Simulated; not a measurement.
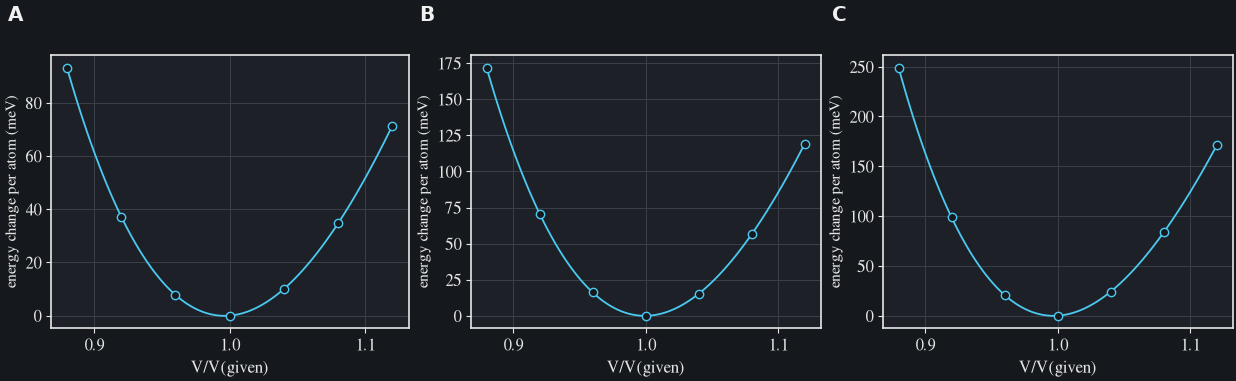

Each panel shows the energy change per atom against V/V(given) for one of these solids: Cr, Fd-3m (No. 227), 15.7 Å³/atom; Ir, Pm-3m (No. 221), 16.4 Å³/atom; Nb, P6/mmm (No. 191), 17.9 Å³/atom.

Method: plane-wave DFT, scalar-relativistic PAW made under PBE with cores redone for the functional, no dispersion; the given relaxed cell is scaled uniformly, energy at zero smearing counts from the unscaled cell, pressure at the given Fermi-Dirac smearing is positive in compression. Level: PBEsol, no spin polarisation.

### Which panel belongs to which solid?

A is Cr (energy change per atom from 0.00 meV to 93.20 meV, V0 15.69 Å³/atom, B0 115 GPa); B is Nb (energy change per atom from 0 meV to 172 meV, V0 17.84 Å³/atom, B0 176 GPa); C is Ir (energy change per atom from 0 meV to 249 meV, V0 16.39 Å³/atom, B0 276 GPa).

For Cr, limits of the calculation: held non-magnetic: a magnetic state may lie lower.

Cost: 21 timed runs behind this (PBEsol equation of state) took 0.54 to 3.7 s of wall time each (median 1 s), on 2 threads of AMD EPYC 9R45 (Zen 5) or Arm Neoverse V1 (where recorded). Some hosts were shared, so the times are rough. The program was a development build.
